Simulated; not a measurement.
Given this structure, the geometry relaxed with DFT, RPBE, plane waves (420 eV) with PAW, scalar-relativistic; the starting structure was generated, so it need not be a known form of this composition, written in its standard cell:

Space group P6/mmm (No. 191). a = 3.941 Å, b = 3.941 Å, c = 2.417 Å, α = 90.00°, β = 90.00°, γ = 120.00°
```json
{"atom": "Co", "site": "1a", "symmetry": "6/mmm", "x": "0.0000", "y": "0.0000", "z": "0.0000"}
{"atom": "Co", "site": "2d", "symmetry": "-6m2", "x": "0.3333", "y": "0.6667", "z": "0.5000"}
```

**What does the kinematic electron diffraction pattern along [100] look like at 100 kV (B = 1 Å²)?**

The spots form a rectangular net whose two shortest vectors correspond to d = 3.41 Å and 2.42 Å, 90.0° apart. They are 0 1 0 (itself too weak to see) and 0 0 1. The pattern has symmetry 2mm. Reflections such as 0 1 0, 0 2 0, 0 1 -2 are allowed by the space group alone, but for these atoms absent or too weak to see.

Strongest reflections with d > 0.90 Å, one of each family (|F|² from tabulated Gaussian fits of the electron scattering factors, times a small damping for the curvature of the Ewald sphere):

```json
{"hkl": "0 1 1", "d (Å)": "1.972", "I (strongest = 100)": "100"}
{"hkl": "0 0 2", "d (Å)": "1.208", "I (strongest = 100)": "68"}
{"hkl": "0 3 0", "d (Å)": "1.138", "I (strongest = 100)": "56"}
{"hkl": "0 2 1", "d (Å)": "1.394", "I (strongest = 100)": "45"}
{"hkl": "0 0 1", "d (Å)": "2.417", "I (strongest = 100)": "37"}
{"hkl": "0 3 1", "d (Å)": "1.029", "I (strongest = 100)": "4"}
```

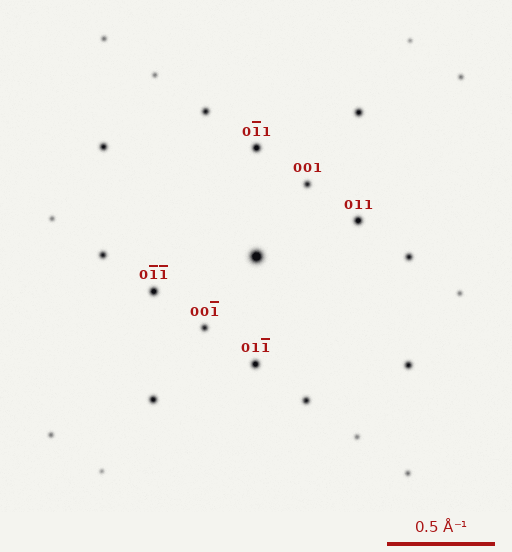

Calculated pattern, seen from the source side with [100] pointing towards the source.

The RPBE relaxation behind this (3 atoms in its input) took 14 s on 2 threads (processor not recorded). The program was a development build.
